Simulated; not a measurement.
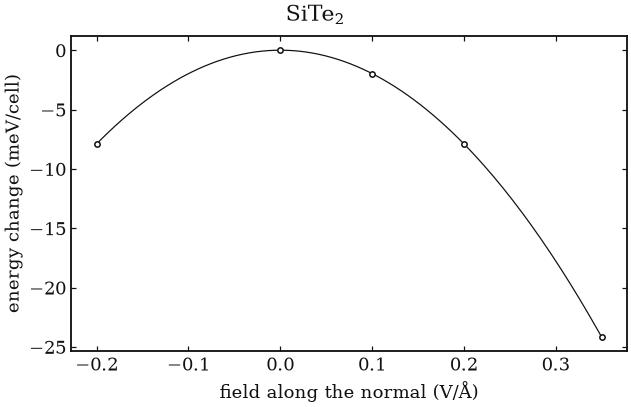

Figure. Energy change against field along the normal for SiTe₂ (a slab or sheet, periodic in two directions).

A parabola through the points at small field, E = −pF − αF²/2, gives a polarisability α of 0.39 e·Å²/V per cell and a dipole p of 0.000 e·Å, zero within the fit. Among the computed points the energy change is highest at 0.00 V/Å and falls on both sides, to −7.89 meV/cell at −0.20 V/Å and −24.16 meV/cell at 0.35 V/Å, as the field polarises the system.

Computed with an electronic-structure code: a free-standing sheet in an external electric field along +c, atoms held, the sheet is isolated along c, plane waves with PAW datasets, Γ-centred k mesh. Level: PBE with D3(BJ), no spin polarisation.

wave cutoff 420 eV; k mesh 12×12×1; occupations Gaussian; smearing width 0.1 eV; cell kind slab; boundary isolated.

Structure:
```yaml
crystal:
  lattice:
    - [3.52870, 0.00000, 0.00000]
    - [-1.76435, 3.05594, 0.00000]
    - [0.00000, 0.00000, 32.00000]
  atoms:
    - { symbol: Si, position: [0.00000, 0.00000, 0.50000] }
    - { symbol: Te, position: [0.33333, 0.66667, 0.55933] }
    - { symbol: Te, position: [0.33333, 0.66667, 0.44067] }
```

Limits of the calculation: xc potential rough in thin density.

Timing: 4 timed runs behind this (PBE+D3(BJ) single point; inputs of 3 atoms) took 23 to 28 s of wall time each, on one thread of Arm Neoverse V2. Launch command: `dft run input.yaml --threads 1 --pin off --max-ram 2560MiB --backend cpu --events-out ev --progress --plain --runs-dir out`. The hosts were shared, and the program was a development build.
